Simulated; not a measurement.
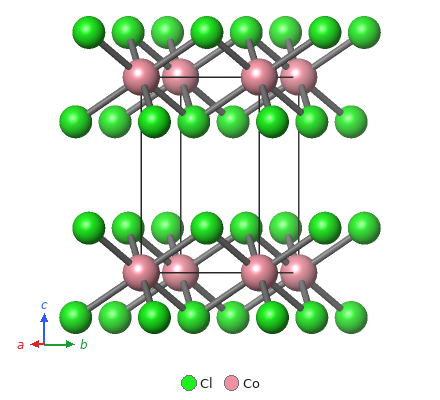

CoCl₂ (P-3m1, No. 164): coordinates from a relaxation with the program, DFT, PAW plane waves, r2scan, spin-orbit; the starting structure was generated, so it need not be a known form of this composition.

```cif
data_structure
_symmetry_space_group_name_H-M 'P-3m1'
_symmetry_Int_Tables_number 164
_cell_length_a 3.5437
_cell_length_b 3.5437
_cell_length_c 5.7686
_cell_angle_alpha 90.000
_cell_angle_beta 90.000
_cell_angle_gamma 120.000
_cell_volume 62.73
loop_
_atom_site_label
_atom_site_type_symbol
_atom_site_symmetry_multiplicity
_atom_site_Wyckoff_symbol
_atom_site_fract_x
_atom_site_fract_y
_atom_site_fract_z
_atom_site_occupancy
Cl1 Cl 2 d 0.33333 0.66667 0.22833 1
Co1 Co 1 a 0.00000 0.00000 0.00000 1
```

> What will a projected-potential map along [310] show? Computed as the sum of neutral-atom potentials (tabulated electron scattering factors, B = 0.5 Å²) projected along the beam and smoothed by 0.25 Å; brighter is more positive. The display is stretched by a gamma of 0.7; percentages refer to the linear signal.

The columns repeat on an oblique net of 1.16 × 5.77 Å with an angle of 90° (plane group p2). The brightest columns hold 1 Co per repeat; in falling brightness follow 1 Cl (about 70 %). Brightness is counted from the darkest point of the image. The shortest distance between visible columns is 1.16 Å in projection. Along the beam the structure repeats every 9.38 Å.

```tsv
column	atoms along the beam per repeat	peak brightness
Co	1 Co	100 %
Cl	1 Cl	70 %
```

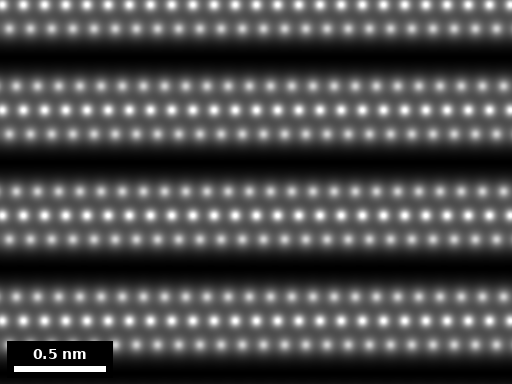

The simulated image.

> What mean inner potential do neutral atoms give for this crystal?

About 13 V (the sum of the forward scattering factors over the cell volume; bonding usually lowers the true value).

Run time: the run behind this (3 atoms in its input) took 3.5 min (wall time) on 2 threads (processor not recorded). The command was `dft run input.yaml --threads 2 --pin off --max-ram 2560MiB --backend cpu --events-out ev --progress --plain --runs-dir out`. The program was a development build.
